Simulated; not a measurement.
**MoSe2: GW calculation (part 2 of 3)**

Continued. System: MoSe2 (R3m, 3 atoms in the cell). Method: G0W0 on r2SCAN, plane waves, PAW, no spin polarisation; cutoff 500 eV, 8×8×8 k-mesh, fixed occupations. The structure was built on a prototype by a generator. The geometry comes from this level: r2scan-rvv10. It belongs to a series of runs on one base structure; here: k mesh.

Geometry of the input (Å; fractional positions):
```
1.6542  0.9550  6.5331
-1.6542  0.9550  6.5331
0.0000  -1.9101  6.5331
Mo -0.0000  -0.0000  -0.0000
Se 0.4178  0.4178  0.4178
Se 0.2489  0.2489  0.2489
```

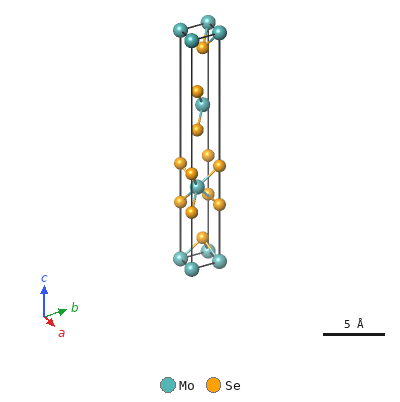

Figure 1. The structure (ball-and-stick view of the cell 3 times as large as that of the calculation, set on its symmetry axes, seen slightly off an axis). An atom can appear more than once, as a periodic image.

### Log, continued
```
--- G₀W₀: contour deformation, 7 samples at zero and on the imaginary axis and 2 off it, 512 q-points, 100 empty bands' worth ---
  eigenvalues of the whole cell's RPA ε∞ on this k-mesh (on a slab, of 1 + 4πα/V) = 6.4330, 15.0468, 15.0468; static W/v taken at q = 0 is 0.031260
  bands read: the sum over 123 bands ends inside a degenerate multiplet in 2 slots, whose members it reads at an even weight; the widest, k=21: bands 123 to 124 (counted from 1) at 1/2 each
  gw.qp_kpoints: band_edges: 50 of 65 stored k-points solved, in 1 pass; an edge of the gap read off the rows below is read off those points alone
    valence top: of the k-points left out ik 21 came nearest to being solved in a further pass, in band 23 (counted from 1, as in the quasiparticle table): it holds the edge there only if its correction is more favourable than any solved in that band by at least 0.523 eV; those differ by 0.245 eV
    conduction bottom: of the k-points left out ik 56 came nearest to being solved in a further pass, in band 24 (counted from 1, as in the quasiparticle table): it holds the edge there only if its correction is more favourable than any solved in that band by at least 0.510 eV; those differ by 0.180 eV
    ik  band        ε_KS         Σx   Σc(E_QP)       V_xc       Z   E_QP_lin       E_QP  E_QP is
     0    22     10.8539   -18.6467     1.2209   -17.6120  0.7337    11.0394    11.0401  root
     0    23     10.9217   -17.9956     1.8680   -16.1623  0.7658    10.9564    10.9564  root
     0    24     14.4154   -13.8253    -3.8671   -18.2603  0.7490    14.9909    14.9833  root
     0    25     14.4154   -13.8253    -3.8671   -18.2603  0.7490    14.9909    14.9833  root
     1    22     10.8233   -18.7298     1.2985   -17.6165  0.7373    11.0078    11.0085  root
     1    23     11.1483   -18.2779     1.6710   -16.6915  0.7646    11.2328    11.2330  root
     1    24     13.9421   -13.6958    -3.8239   -18.0115  0.7435    14.4400    14.4339  root
     1    25     14.2131   -14.0650    -4.0057   -18.6437  0.7514    14.7932    14.7860  root
     2    22     10.4691   -18.1937     1.8561   -16.4084  0.7545    10.5398    10.5399  root
     2    23     10.6260   -19.0424     1.3835   -17.8691  0.7342    10.8353    10.8362  root
     2    24     13.2388   -13.8474    -3.7392   -18.0795  0.7479    13.7360    13.7317  root
     2    25     13.9426   -14.6845    -3.8799   -19.1181  0.7347    14.5046    14.4962  root
     3    22     10.4356   -18.2931     1.3760   -17.0677  0.7348    10.5858    10.5863  root
     3    23     10.5279   -18.9277     1.7685   -17.3148  0.7526    10.6831    10.6835  root
     3    24     13.5069   -14.7435    -4.1005   -19.3961  0.7330    14.0660    14.0589  root
     3    25     13.5875   -15.7682    -4.0529   -20.4327  0.7292    14.2081    14.1992  root
     4    22     10.6605   -17.6536     1.3036   -16.4335  0.7465    10.7439    10.7441  root
     4    23     10.7662   -18.4482     1.7525   -16.8158  0.7615    10.8861    10.8864  root
     4    24     13.5118   -16.4985    -4.2388   -21.3878  0.7229    14.1724    14.1621  root
     4    25     13.8362   -15.5013    -4.4295   -20.5170  0.7181    14.4332    14.4223  root
     6    22     10.6421   -18.6180     1.5885   -17.1722  0.7447    10.7845    10.7849  root
     6    23     10.9600   -18.9094     1.4953   -17.5807  0.7510    11.1262    11.1266  root
     6    24     13.3236   -13.7476    -3.6621   -17.9001  0.7512    13.8182    13.8139  root
     6    25     13.9571   -14.3384    -3.9279   -18.8068  0.7382    14.5053    14.4976  root
     7    22     10.2450   -18.4519     2.0308   -16.4896  0.7537    10.3134    10.3135  root
     7    23     10.7196   -19.4986     1.3363   -18.4109  0.7344    10.9670    10.9681  root
     7    24     13.1652   -14.0738    -3.6973   -18.2756  0.7480    13.6741    13.6697  root
     7    25     13.7780   -15.5043    -4.2474   -20.3483  0.7248    14.3846    14.3745  root
     8    22      9.7512   -18.5837     2.1985   -16.4576  0.7425     9.8235     9.8236  root
     8    23     11.0017   -18.7026     1.1267   -17.7754  0.7444    11.2006    11.2012  root
     8    24     13.4713   -15.7527    -3.9898   -20.3377  0.7292    14.0745    14.0664  root
     8    25     13.8920   -15.6449    -4.4834   -20.7186  0.7187    14.4934    14.4822  root
     9    22      9.7601   -18.7120     2.1766   -16.6240  0.7406     9.8485     9.8488  root
     9    23     11.0087   -18.7083     1.1349   -17.7726  0.7449    11.2073    11.2079  root
     9    24     13.3809   -15.4630    -3.9369   -19.9790  0.7322    13.9671    13.9599  root
     9    25     13.8809   -15.8725    -4.5039   -20.9795  0.7170    14.4956    14.4839  root
    10    22     10.2953   -18.6365     1.9881   -16.7390  0.7527    10.3858    10.3860  root
    10    23     10.7340   -19.5351     1.3303   -18.4563  0.7347    10.9844    10.9855  root
    10    24     13.0157   -13.8886    -3.6194   -17.9966  0.7498    13.5082    13.5043  root
    10    25     13.7834   -15.5418    -4.2622   -20.4021  0.7240    14.3916    14.3814  root
    11    22     10.7533   -19.3338     1.2558   -18.3225  0.7306    10.9967    10.9978  root
    11    23     10.9420   -18.2820     1.8181   -16.5346  0.7661    11.0126    11.0127  root
    11    24     13.2441   -13.5798    -3.6253   -17.6807  0.7522    13.7235    13.7196  root
    11    25     13.9936   -14.3974    -3.9398   -18.8749  0.7353    14.5393    14.5312  root
    12    22     10.1376   -17.9421     2.0082   -15.9732  0.7484    10.1768    10.1769  root
    12    23     10.7510   -19.1886     1.3197   -18.0910  0.7366    10.9722    10.9731  root
    12    24     13.3687   -14.0277    -3.8129   -18.3487  0.7461    13.8817    13.8768  root
    12    25     13.7965   -14.5770    -3.8087   -18.9358  0.7381    14.3540    14.3466  root
    13    22     10.0499   -18.3095     2.0891   -16.2766  0.7501    10.1060    10.1061  root
    13    23     10.7389   -19.5469     1.3222   -18.4779  0.7341    10.9909    10.9920  root
    13    24     13.2205   -14.1478    -3.7185   -18.3762  0.7473    13.7350    13.7304  root
    13    25     13.7446   -15.4739    -4.2407   -20.3111  0.7257    14.3508    14.3410  root
    14    22      9.6845   -18.6116     2.2867   -16.3888  0.7416     9.7483     9.7484  root
    14    23     11.0288   -19.2150     0.9848   -18.4890  0.7371    11.2865    11.2875  root
    14    24     13.4109   -15.1182    -3.7950   -19.4637  0.7364    13.9678    13.9614  root
    14    25     13.9809   -15.6662    -4.5337   -20.7917  0.7189    14.5843    14.5727  root
    15    22      9.3497   -19.2906     2.4135   -16.9976  0.7275     9.4698     9.4702  root
    15    23     11.3434   -18.9177     0.6593   -18.5174  0.7414    11.6017    11.6024  root
    15    24     13.1588   -16.1830    -3.7002   -20.4877  0.7314    13.7703    13.7634  root
    15    25     14.2228   -13.7257    -4.3144   -18.5711  0.7394    14.7614    14.7538  root
    16    22      9.7252   -18.9772     2.2322   -16.8478  0.7389     9.8277     9.8280  root
    16    23     11.0552   -19.2280     0.9726   -18.5157  0.7381    11.3145    11.3155  root
    16    24     13.1710   -14.6221    -3.6399   -18.7768  0.7422    13.6905    13.6857  root
    16    25     13.9522   -16.0052    -4.5675   -21.1794  0.7153    14.5713    14.5589  root
    17    22     10.3871   -18.7328     1.8573   -17.0110  0.7508    10.5224    10.5227  root
    17    23     10.5491   -18.3685     1.3489   -17.1699  0.7382    10.6990    10.6994  root
    17    24     13.4793   -15.7697    -4.0119   -20.3961  0.7307    14.1021    14.0937  root
    17    25     13.6864   -14.9640    -4.1957   -19.7218  0.7292    14.2570    14.2485  root
    18    22      9.4630   -18.0204     2.2684   -15.7840  0.7374     9.4949     9.4949  root
    18    23     11.0706   -18.8015     1.0827   -17.9268  0.7446    11.2780    11.2787  root
    18    24     13.5298   -15.9804    -4.0151   -20.6014  0.7270    14.1444    14.1356  root
    18    25     13.9825   -15.5845    -4.5122   -20.6781  0.7173    14.5755    14.5640  root
    19    22      9.3028   -18.9170     2.4271   -16.5784  0.7301     9.3911     9.3913  root
    19    23     11.3840   -19.0360     0.6408   -18.6639  0.7412    11.6520    11.6528  root
    19    24     13.1908   -16.2149    -3.7142   -20.5334  0.7311    13.8022    13.7951  root
    19    25     14.3323   -13.7005    -4.3276   -18.5615  0.7389    14.8737    14.8657  root
    20    22     10.5551   -18.2080     1.8455   -16.4598  0.7587    10.6523    10.6525  root
    20    23     10.8245   -17.7335     1.2777   -16.5385  0.7514    10.9071    10.9072  root
    20    24     13.4675   -16.5759    -4.2074   -21.4388  0.7234    14.1331    14.1230  root
    20    25     13.9771   -15.8082    -4.5279   -20.9306  0.7127    14.5840    14.5716  root
    23    22     10.2180   -17.8814     1.9589   -15.9568  0.7518    10.2522    10.2523  root
    23    23     10.6912   -19.0382     1.3372   -17.9125  0.7361    10.9018    10.9026  root
    23    24     13.4154   -14.1032    -3.8125   -18.4288  0.7453    13.9336    13.9284  root
    23    25     13.9483   -14.7067    -3.8737   -19.1348  0.7346    14.5112    14.5027  root
    24    22     10.5165   -18.2937     1.3692   -17.0680  0.7381    10.6595    10.6600  root
    24    23     10.5185   -18.9185     1.7760   -17.2968  0.7525    10.6725    10.6729  root
    24    24     13.5796   -15.7706    -4.0473   -20.4299  0.7293    14.2005    14.1916  root
    24    25     13.6746   -14.8637    -4.1728   -19.5936  0.7300    14.2399    14.2316  root
    25    22     10.6914   -17.7042     1.3020   -16.4886  0.7473    10.7777    10.7779  root
    25    23     10.7352   -18.4125     1.7652   -16.7641  0.7611    10.8519    10.8522  root
    25    24     13.5040   -16.5096    -4.2335   -21.3945  0.7230    14.1655    14.1553  root
    25    25     13.8695   -15.5770    -4.4471   -20.6114  0.7166    14.4679    14.4566  root
    26    22     10.4175   -18.3110     1.3789   -17.0865  0.7337    10.5714    10.5719  root
    26    23     10.4942   -18.8790     1.7884   -17.2414  0.7522    10.6446    10.6450  root
    26    24     13.4497   -14.6989    -4.0751   -19.3224  0.7338    14.0049    13.9981  root
    26    25     13.5568   -15.7591    -4.0429   -20.4142  0.7297    14.1778    14.1690  root
    27    22     10.4200   -18.3291     1.8312   -16.5886  0.7498    10.5106    10.5108  root
    27    23     10.6788   -19.0269     1.4195   -17.8074  0.7380    10.8780    10.8787  root
    27    24     13.2143   -13.7885    -3.7391   -18.0166  0.7483    13.7075    13.7032  root
    27    25     13.8752   -14.6232    -3.8500   -19.0252  0.7363    14.4350    14.4270  root
    28    22     10.3788   -18.2223     1.7330   -16.5803  0.7504    10.4696    10.4698  root
    28    23     11.4177   -19.2137     1.1402   -18.2902  0.7483    11.6339    11.6344  root
    28    24     14.0104   -13.9405    -3.9134   -18.3919  0.7488    14.5551    14.5484  root
    28    25     14.2645   -14.1056    -3.9888   -18.6343  0.7389    14.8126    14.8043  root
    29    22     10.4539   -18.1343     1.8220   -16.3800  0.7545    10.5215    10.5217  root
    29    23     10.9704   -19.3319     1.2699   -18.2916  0.7411    11.1992    11.2000  root
    29    24     13.4928   -14.0360    -3.7643   -18.3212  0.7495    14.0189    14.0137  root
    29    25     13.8930   -14.2863    -3.9083   -18.7392  0.7420    14.4447    14.4376  root
    30    22     10.1156   -18.2094     2.0946   -16.1548  0.7533    10.1555    10.1556  root
    30    23     10.7119   -19.4578     1.3491   -18.3526  0.7345    10.9548    10.9558  root
    30    24     13.4098   -14.3360    -3.8344   -18.6966  0.7442    13.9413    13.9359  root
    30    25     13.7604   -15.3558    -4.2132   -20.1613  0.7278    14.3623    14.3527  root
    32    22      9.6530   -18.7012     2.2158   -16.5753  0.7369     9.7427     9.7429  root
    32    23     11.0346   -18.7496     1.1239   -17.8282  0.7451    11.2365    11.2371  root
    32    24     13.3593   -15.4240    -3.9228   -19.9236  0.7327    13.9431    13.9361  root
    32    25     13.9051   -15.9364    -4.5214   -21.0624  0.7159    14.5218    14.5098  root
    33    22     10.2030   -18.5528     2.0154   -16.6212  0.7509    10.2866    10.2868  root
    33    23     10.7462   -19.5628     1.3251   -18.4913  0.7348    10.9987    10.9998  root
    33    24     13.0418   -13.9219    -3.6271   -18.0399  0.7495    13.5367    13.5327  root
    33    25     13.7596   -15.5069    -4.2528   -20.3572  0.7248    14.3670    14.3571  root
    34    22      9.8787   -19.5452     1.9974   -17.7479  0.7305    10.0777    10.0787  root
    34    23     10.7695   -19.2415     1.2602   -18.2142  0.7351    11.0014    11.0024  root
    34    24     13.6256   -14.3476    -3.9436   -18.8258  0.7423    14.1666    14.1602  root
    34    25     13.7497   -14.5624    -3.7804   -18.8920  0.7390    14.3061    14.2990  root
    35    22      9.9621   -18.1483     2.1266   -16.0585  0.7506     9.9988     9.9988  root
    35    23     10.7227   -19.5000     1.3332   -18.4156  0.7337    10.9704    10.9715  root
    35    24     13.4298   -14.4829    -3.8659   -18.8855  0.7425    13.9722    13.9664  root
    35    25     13.8059   -15.3613    -4.2297   -20.1809  0.7272    14.4055    14.3957  root
    37    22      9.3575   -19.1406     2.4078   -16.8400  0.7296     9.4644     9.4647  root
    37    23     11.3604   -18.9625     0.6528   -18.5722  0.7413    11.6222    11.6230  root
    37    24     13.1723   -16.2057    -3.7078   -20.5184  0.7312    13.7843    13.7773  root
    37    25     14.2574   -13.6600    -4.3110   -18.5034  0.7405    14.7974    14.7898  root
    38    22      9.7016   -18.8554     2.2549   -16.6906  0.7393     9.7916     9.7918  root
    38    23     11.0472   -19.2278     0.9755   -18.5124  0.7377    11.3064    11.3074  root
    38    24     13.2392   -14.7365    -3.6801   -18.9405  0.7409    13.7681    13.7630  root
    38    25     13.9593   -15.9540    -4.5650   -21.1229  0.7157    14.5755    14.5632  root
    39    22     10.3772   -18.7224     1.8654   -16.9913  0.7506    10.5112    10.5115  root
    39    23     10.5882   -18.3285     1.3295   -17.1449  0.7394    10.7338    10.7342  root
    39    24     13.4738   -15.7748    -4.0080   -20.3976  0.7307    14.0969    14.0885  root
    39    25     13.9041   -15.2041    -4.2984   -20.0723  0.7229    14.4841    14.4739  root
    41    22      9.3276   -18.9864     2.4173   -16.6632  0.7302     9.4216     9.4218  root
    41    23     11.3776   -19.0155     0.6449   -18.6376  0.7412    11.6437    11.6445  root
    41    24     13.1850   -16.2121    -3.7127   -20.5293  0.7311    13.7966    13.7895  root
    41    25     14.3038   -13.6675    -4.3211   -18.5203  0.7397    14.8432    14.8355  root
    42    22      9.3358   -19.3563     2.4196   -17.0633  0.7259     9.4619     9.4624  root
    42    23     11.3372   -18.9060     0.6620   -18.5020  0.7414    11.5945    11.5952  root
    42    24     13.1519   -16.1622    -3.6961   -20.4623  0.7316    13.7628    13.7559  root
    42    25     14.2060   -13.7592    -4.3200   -18.6063  0.7384    14.7406    14.7331  root
    43    22     10.5861   -18.2432     1.8309   -16.5131  0.7591    10.6867    10.6869  root
    43    23     10.8049   -17.7469     1.2811   -16.5508  0.7506    10.8898    10.8900  root
    43    24     13.4729   -16.5646    -4.2115   -21.4310  0.7233    14.1379    14.1278  root
    43    25     13.9710   -15.8079    -4.5189   -20.9200  0.7125    14.5766    14.5642  root
    44    22      9.5094   -18.4188     2.2826   -16.1978  0.7359     9.5710     9.5711  root
    44    23     11.0586   -18.7889     1.1005   -17.8950  0.7449    11.2645    11.2651  root
    44    24     13.4248   -15.6046    -3.9492   -20.1400  0.7310    14.0185    14.0109  root
    44    25     13.9349   -15.8413    -4.5278   -20.9670  0.7161    14.5448    14.5328  root
    45    22     10.4360   -18.7989     1.8250   -17.1165  0.7515    10.5782    10.5786  root
    45    23     10.4834   -18.3741     1.3764   -17.1510  0.7363    10.6363    10.6368  root
    45    24     13.5116   -15.7601    -4.0256   -20.3991  0.7303    14.1336    14.1250  root
    45    25     13.5168   -14.7783    -4.1098   -19.4406  0.7326    14.0764    14.0692  root
    46    22     10.1934   -20.1209     1.4497   -18.9646  0.7462    10.4854    10.4868  root
    46    23     11.6885   -19.3557     0.9367   -18.6565  0.7471    11.9254    11.9260  root
    46    24     14.4590   -13.8400    -3.8900   -18.2956  0.7471    15.0324    15.0245  root
    46    25     14.4590   -13.8400    -3.8900   -18.2956  0.7471    15.0324    15.0245  root
    47    22     10.3092   -18.5015     1.7066   -16.9104  0.7526    10.4244    10.4247  root
    47    23     11.4807   -19.3958     1.0252   -18.6121  0.7458    11.7215    11.7222  root
    47    24     14.0274   -13.9296    -3.8862   -18.3466  0.7467    14.5649    14.5581  root
    47    25     14.2417   -14.1135    -3.9784   -18.6367  0.7406    14.7945    14.7865  root
    50    22     10.6607   -18.3276     1.7972   -16.6394  0.7601    10.7694    10.7697  root
    50    23     10.7532   -17.7538     1.2917   -16.5503  0.7490    10.8413    10.8415  root
    50    24     13.4873   -16.5371    -4.2219   -21.4123  0.7232    14.1506    14.1405  root
    50    25     13.9337   -15.7295    -4.4873   -20.8070  0.7137    14.5358    14.5238  root
    51    22     10.2164   -18.5040     1.7486   -16.8671  0.7527    10.3279    10.3282  root
    51    23     11.5132   -19.4997     0.9707   -18.7827  0.7445    11.7661    11.7669  root
    51    24     14.0570   -14.0685    -3.9596   -18.5937  0.7523    14.6294    14.6226  root
    51    25     14.2899   -14.1626    -3.9753   -18.6587  0.7308    14.8195    14.8106  root
    58    22     10.4126   -18.7749     1.8439   -17.0705  0.7511    10.5517    10.5521  root
    58    23     10.5981   -18.2927     1.3284   -17.1064  0.7399    10.7397    10.7401  root
    58    24     13.4970   -15.7712    -4.0153   -20.4007  0.7305    14.1196    14.1111  root
    58    25     14.0246   -15.3101    -4.3432   -20.2203  0.7173    14.6027    14.5916  root
    59    22     10.2039   -20.1310     1.4355   -18.9910  0.7464    10.4979    10.4994  root
    59    23     11.8513   -19.6387     0.7696   -19.1384  0.7449    12.1199    12.1206  root
    59    24     14.5023   -13.8408    -3.9183   -18.3233  0.7459    15.0746    15.0665  root
    59    25     14.5023   -13.8408    -3.9183   -18.3233  0.7459    15.0746    15.0665  root
```

The run behind this (3 atoms in its input) took 7.9 min of wall time on one NVIDIA H100 GPU, with 2 threads of AMD EPYC 7R13 (Zen 3). The host was shared, so the time is rough. The program was a development build.
